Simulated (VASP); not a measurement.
## Electronic-structure run of SrTiO₃ (part 1 of 2)

The run: band-structure run of SrTiO₃ (P4/mmm, 5 atoms in the cell). Method and program: Kohn-Sham DFT of a periodic cell, LDA, VASP PAW LDA potentials, recommended, no spin polarisation (VASP 6.6.1).

The structure was built on a prototype by a generator; it need not be a known phase. The run did not end well.

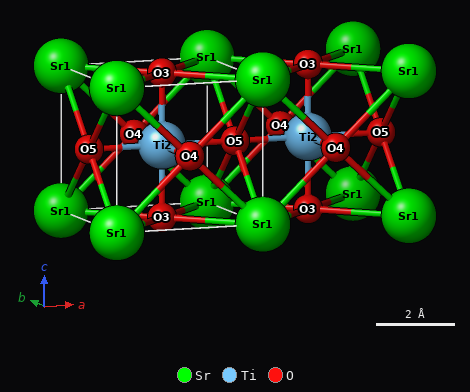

The structure as given in the input (ball-and-stick view of the cell of the calculation, repeated 2 × 1 × 1, seen slightly off an axis; atoms are numbered from 1 in the order of the input).

**INCAR**
```
PREC     = Accurate       # precision mode
ENCUT    = 520            # plane-wave cutoff, eV
EDIFF    = 1E-6           # SCF threshold, eV
ISMEAR   = 0              # smearing method
SIGMA    = 0.02           # smearing width, eV
LREAL    = False          # projectors in reciprocal space
LASPH    = True           # aspherical terms in the spheres
NELM     = 60             # most SCF steps
ALGO     = Fast           # electronic algorithm
ISIF     = 2              # what is computed and relaxed
LWAVE    = False          # write WAVECAR
LCHARG   = True           # write CHGCAR
LMAXMIX  = 4              # l up to which the mixer works
NBANDS   = 28             # bands
```

**KPOINTS**
```
Automatic mesh
0
Gamma
  8 8 8
```

**POSCAR**
```
SrTiO3                                  
1.0
    4.0280833650      0.0000000000      0.0000000000
    0.0000000000      4.0280833650      0.0000000000
    0.0000000000      0.0000000000      3.7761098331
  Sr              Ti              O             
     1     1     3
Direct
     0.0000000000000000    0.0000000000000000    0.0000000000000000
     0.5000000000000000    0.5000000000000000    0.5000000000000000
     0.5000000000000000    0.5000000000000000    0.0000000000000000
     0.5000000000000000    0.0000000000000000    0.5000000000000000
     0.0000000000000000    0.5000000000000000    0.5000000000000000
```

Run on 1 thread of Intel Xeon (Emerald Rapids), 450 GiB of memory available, shared host.

Run as:
```bash
cat potpaw_LDA.64/Sr_sv/POTCAR potpaw_LDA.64/Ti_sv/POTCAR potpaw_LDA.64/O/POTCAR > POTCAR
mpirun -np 1 vasp_std > vasp.out
```

**OSZICAR**
```
N       E                     dE             d eps       ncg     rms          rms(c)
DAV:   1     0.422621019459E+03    0.42262E+03   -0.21409E+04  4200   0.158E+03
DAV:   2    -0.947583722822E+01   -0.43210E+03   -0.41320E+03  4740   0.435E+02
DAV:   3    -0.520228749861E+02   -0.42547E+02   -0.42202E+02  5808   0.133E+02
DAV:   4    -0.540298842204E+02   -0.20070E+01   -0.20027E+01  6376   0.249E+01
DAV:   5    -0.540813864121E+02   -0.51502E-01   -0.51493E-01  5892   0.327E+00    0.265E+01
RMM:   6    -0.442278962121E+02    0.98535E+01   -0.42143E+01  5512   0.372E+01    0.130E+01
RMM:   7    -0.438661356870E+02    0.36176E+00   -0.34788E+00  5705   0.131E+01    0.101E+01
RMM:   8    -0.440050416285E+02   -0.13891E+00   -0.27871E+00  6397   0.971E+00    0.391E+00
RMM:   9    -0.439057433456E+02    0.99298E-01   -0.73407E-01  6333   0.522E+00    0.187E+00
RMM:  10    -0.439188226510E+02   -0.13079E-01   -0.31281E-01  6737   0.251E+00    0.104E+00
RMM:  11    -0.439304393048E+02   -0.11617E-01   -0.17468E-01  6397   0.269E+00    0.884E-01
RMM:  12    -0.439221170986E+02    0.83222E-02   -0.65002E-02  6541   0.144E+00    0.129E-01
RMM:  13    -0.439256964859E+02   -0.35794E-02   -0.39296E-02  7404   0.740E-01    0.190E-01
RMM:  14    -0.439268862443E+02   -0.11898E-02   -0.14341E-02  7644   0.478E-01    0.189E-01
RMM:  15    -0.439280689059E+02   -0.11827E-02   -0.11713E-02  7501   0.367E-01    0.346E-01
RMM:  16    -0.439283132387E+02   -0.24433E-03   -0.73053E-03  6879   0.439E-01    0.745E-02
RMM:  17    -0.439287432944E+02   -0.43006E-03   -0.51745E-03  7407   0.292E-01    0.572E-02
RMM:  18    -0.439290418459E+02   -0.29855E-03   -0.35848E-03  7406   0.191E-01    0.387E-02
RMM:  19    -0.439293006913E+02   -0.25885E-03   -0.32099E-03  7128   0.175E-01    0.230E-02
RMM:  20    -0.439294984903E+02   -0.19780E-03   -0.24242E-03  7085   0.151E-01    0.112E-02
RMM:  21    -0.439296682025E+02   -0.16971E-03   -0.20606E-03  6749   0.130E-01    0.192E-02
RMM:  22    -0.439298059688E+02   -0.13777E-03   -0.16881E-03  6404   0.117E-01    0.206E-02
RMM:  23    -0.439299217349E+02   -0.11577E-03   -0.14271E-03  5924   0.107E-01    0.246E-02
RMM:  24    -0.439300203141E+02   -0.98579E-04   -0.12256E-03  5883   0.999E-02    0.258E-02
RMM:  25    -0.439301009478E+02   -0.80634E-04   -0.10193E-03  5703   0.944E-02    0.260E-02
RMM:  26    -0.439301742638E+02   -0.73316E-04   -0.91519E-04  5628   0.881E-02    0.286E-02
RMM:  27    -0.439302306817E+02   -0.56418E-04   -0.74655E-04  5981   0.858E-02    0.259E-02
RMM:  28    -0.439302870931E+02   -0.56411E-04   -0.70461E-04  5051   0.774E-02    0.289E-02
RMM:  29    -0.439303303869E+02   -0.43294E-04   -0.56335E-04  5195   0.739E-02    0.306E-02
RMM:  30    -0.439303743314E+02   -0.43945E-04   -0.55740E-04  4879   0.692E-02    0.321E-02
RMM:  31    -0.439304068370E+02   -0.32506E-04   -0.43456E-04  4700   0.665E-02    0.330E-02
RMM:  32    -0.439304422424E+02   -0.35405E-04   -0.45192E-04  4889   0.632E-02    0.346E-02
RMM:  33    -0.439304674504E+02   -0.25208E-04   -0.34348E-04  4505   0.606E-02    0.357E-02
RMM:  34    -0.439304962405E+02   -0.28790E-04   -0.37411E-04  4480   0.577E-02    0.361E-02
RMM:  35    -0.439305160472E+02   -0.19807E-04   -0.27634E-04  4393   0.559E-02    0.369E-02
RMM:  36    -0.439305403421E+02   -0.24295E-04   -0.31574E-04  4257   0.531E-02    0.378E-02
RMM:  37    -0.439305561764E+02   -0.15834E-04   -0.22662E-04  4385   0.518E-02    0.383E-02
RMM:  38    -0.439305766946E+02   -0.20518E-04   -0.27065E-04  4602   0.494E-02    0.386E-02
RMM:  39    -0.439305896461E+02   -0.12952E-04   -0.18883E-04  4250   0.480E-02    0.391E-02
RMM:  40    -0.439306076252E+02   -0.17979E-04   -0.23493E-04  4210   0.459E-02    0.401E-02
RMM:  41    -0.439306183400E+02   -0.10715E-04   -0.16014E-04  4155   0.448E-02    0.404E-02
RMM:  42    -0.439306337997E+02   -0.15460E-04   -0.20576E-04  4205   0.430E-02    0.409E-02
RMM:  43    -0.439306427737E+02   -0.89740E-05   -0.13823E-04  4883   0.428E-02    0.412E-02
RMM:  44    -0.439306562456E+02   -0.13472E-04   -0.18130E-04  4560   0.405E-02    0.412E-02
RMM:  45    -0.439306640087E+02   -0.77631E-05   -0.12010E-04  4270   0.395E-02    0.414E-02
RMM:  46    -0.439306760481E+02   -0.12039E-04   -0.16139E-04  4140   0.379E-02    0.418E-02
RMM:  47    -0.439306827426E+02   -0.66945E-05   -0.10576E-04  4425   0.374E-02    0.418E-02
RMM:  48    -0.439306934781E+02   -0.10735E-04   -0.14437E-04  4024   0.356E-02    0.422E-02
RMM:  49    -0.439306993269E+02   -0.58489E-05   -0.93759E-05  4105   0.351E-02    0.422E-02
RMM:  50    -0.439307091636E+02   -0.98367E-05   -0.12998E-04  4039   0.337E-02    0.429E-02
RMM:  51    -0.439307141803E+02   -0.50167E-05   -0.83973E-05  4125   0.332E-02    0.427E-02
RMM:  52    -0.439307227666E+02   -0.85863E-05   -0.11678E-04  4131   0.320E-02    0.428E-02
RMM:  53    -0.439307272956E+02   -0.45290E-05   -0.75811E-05  4483   0.320E-02    0.419E-02
RMM:  54    -0.439307341504E+02   -0.68548E-05   -0.10581E-04  4876   0.330E-02    0.379E-02
RMM:  55    -0.439307379668E+02   -0.38164E-05   -0.68495E-05  4660   0.321E-02    0.354E-02
RMM:  56    -0.439307446907E+02   -0.67239E-05   -0.95981E-05  4835   0.311E-02    0.337E-02
RMM:  57    -0.439307490853E+02   -0.43946E-05   -0.62075E-05  4541   0.290E-02    0.352E-02
RMM:  58    -0.439307556742E+02   -0.65889E-05   -0.86075E-05  4489   0.275E-02    0.360E-02
RMM:  59    -0.439307591778E+02   -0.35036E-05   -0.56669E-05  3910   0.265E-02    0.364E-02
RMM:  60    -0.439307647037E+02   -0.55259E-05   -0.76628E-05  3960   0.259E-02
   1 F= -.43930765E+02 E0= -.43930765E+02  d E =-.418103E-60
```

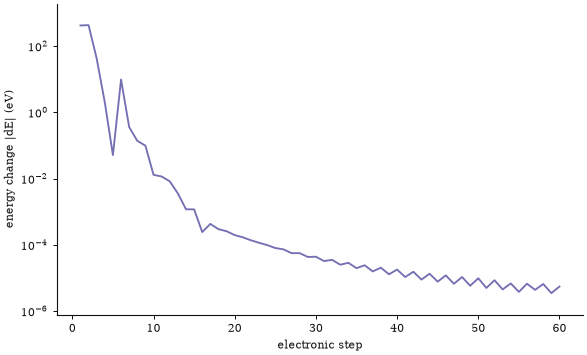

Convergence of the self-consistent field: energy change |dE| against the electronic step. It takes 60 electronic steps. The density is held fixed in the first few steps, and dE rises again when its update begins.

**Parts of OUTCAR**
```
PREC = Accurate
   ENCUT = 520
   EDIFF = 1E-6
   ISMEAR = 0
   LREAL = False
   LASPH = True
   NELM = 60
   ISIF = 2

 ion  position               nearest neighbor table
   1  0.000  0.000  0.000-   4 2.76   5 2.76   4 2.76   5 2.76   5 2.76   5 2.76   4 2.76   4 2.76
                             3 2.85   3 2.85   3 2.85   3 2.85   2 3.42   2 3.42   2 3.42   2 3.42
   2  0.500  0.500  0.500-   3 1.89   3 1.89   5 2.01   4 2.01   4 2.01   5 2.01   1 3.42   1 3.42
                             1 3.42   1 3.42   1 3.42   1 3.42   1 3.42   1 3.42
   3  0.500  0.500  0.000-   2 1.89   2 1.89   1 2.85   1 2.85   1 2.85   1 2.85
   4  0.500  0.000  0.500-   2 2.01   2 2.01   1 2.76   1 2.76   1 2.76   1 2.76
   5  0.000  0.500  0.500-   2 2.01   2 2.01   1 2.76   1 2.76   1 2.76   1 2.76

  LATTYP: Found a simple tetragonal cell.
 ALAT       =     4.0280833650
 C/A-ratio  =     0.9374458001

  Lattice vectors:

 A1 = (   4.0280833650,   0.0000000000,   0.0000000000)
 A2 = (   0.0000000000,   4.0280833650,   0.0000000000)
 A3 = (   0.0000000000,   0.0000000000,   3.7761098331)

Analysis of symmetry for initial positions (statically):
=====================================================================
 Subroutine PRICEL returns:
 Original cell was already a primitive cell.

 Routine SETGRP: Setting up the symmetry group for a
 simple tetragonal supercell.

 Subroutine GETGRP returns: Found 16 space group operations
 (whereof 16 operations were pure point group operations)
 out of a pool of 16 trial point group operations.

The static configuration has the point symmetry D_4h.

Analysis of symmetry for dynamics (positions and initial velocities):
=====================================================================
 Subroutine PRICEL returns:
 Original cell was already a primitive cell.

 Routine SETGRP: Setting up the symmetry group for a
 simple tetragonal supercell.

 Subroutine GETGRP returns: Found 16 space group operations
 (whereof 16 operations were pure point group operations)
 out of a pool of 16 trial point group operations.

The dynamic configuration has the point symmetry D_4h.

 Subroutine INISYM returns: Found 16 space group operations
 (whereof 16 operations are pure point group operations),
 and found     1 'primitive' translations

----------------------------------------------------------------------------------------

                                     Primitive cell

  volume of cell :      61.2691

  direct lattice vectors                    reciprocal lattice vectors
     4.028083365  0.000000000  0.000000000     0.248257027  0.000000000  0.000000000
     0.000000000  4.028083365  0.000000000     0.000000000  0.248257027  0.000000000
     0.000000000  0.000000000  3.776109833     0.000000000  0.000000000  0.264822806

  length of vectors
     4.028083365  4.028083365  3.776109833     0.248257027  0.248257027  0.264822806

  position of ions in fractional coordinates (direct lattice)
     0.000000000  0.000000000  0.000000000
     0.500000000  0.500000000  0.500000000
     0.500000000  0.500000000  0.000000000
     0.500000000  0.000000000  0.500000000
     0.000000000  0.500000000  0.500000000

  ion indices of the primitive-cell ions
   primitive index   ion index
                 1           1
                 2           2
                 3           3
                 4           4
                 5           5

----------------------------------------------------------------------------------------

 KPOINTS: Automatic mesh

Automatic generation of k-mesh.
 Grid dimensions read from file:
 generate k-points for:    8    8    8

 Generating k-lattice:

  Cartesian coordinates                     Fractional coordinates (reciprocal lattice)
     0.031032128  0.000000000  0.000000000     0.125000000  0.000000000  0.000000000
     0.000000000  0.031032128  0.000000000     0.000000000  0.125000000  0.000000000
     0.000000000  0.000000000  0.033102851     0.000000000  0.000000000  0.125000000

  Length of vectors
     0.031032128  0.031032128  0.033102851

  Shift w.r.t. Gamma in fractional coordinates (k-lattice)
     0.000000000  0.000000000  0.000000000

 Subroutine IBZKPT returns following result:
 ===========================================

 Found     75 irreducible k-points:

 Following reciprocal coordinates:
            Coordinates               Weight
  0.000000  0.000000  0.000000      1.000000
  0.125000  0.000000  0.000000      4.000000
  0.250000  0.000000  0.000000      4.000000
  0.375000  0.000000  0.000000      4.000000
  0.500000  0.000000  0.000000      2.000000
  0.125000  0.125000  0.000000      4.000000
  0.250000  0.125000  0.000000      8.000000
  0.375000  0.125000  0.000000      8.000000
  0.500000  0.125000  0.000000      4.000000
  0.250000  0.250000  0.000000      4.000000
  0.375000  0.250000  0.000000      8.000000
  0.500000  0.250000  0.000000      4.000000
  0.375000  0.375000  0.000000      4.000000
  0.500000  0.375000  0.000000      4.000000
  0.500000  0.500000  0.000000      1.000000
  0.000000  0.000000  0.125000      2.000000
  0.125000  0.000000  0.125000      8.000000
  0.250000  0.000000  0.125000      8.000000
  0.375000  0.000000  0.125000      8.000000
  0.500000  0.000000  0.125000      4.000000
  0.125000  0.125000  0.125000      8.000000
  0.250000  0.125000  0.125000     16.000000
  0.375000  0.125000  0.125000     16.000000
  0.500000  0.125000  0.125000      8.000000
 [... further k-points ...]
```

The LDA band structure behind this (5 atoms in its input) lasted 5 min of wall time on one MPI rank of Intel Xeon Platinum 8559C (Emerald Rapids). The machine was shared, so the time is rough.
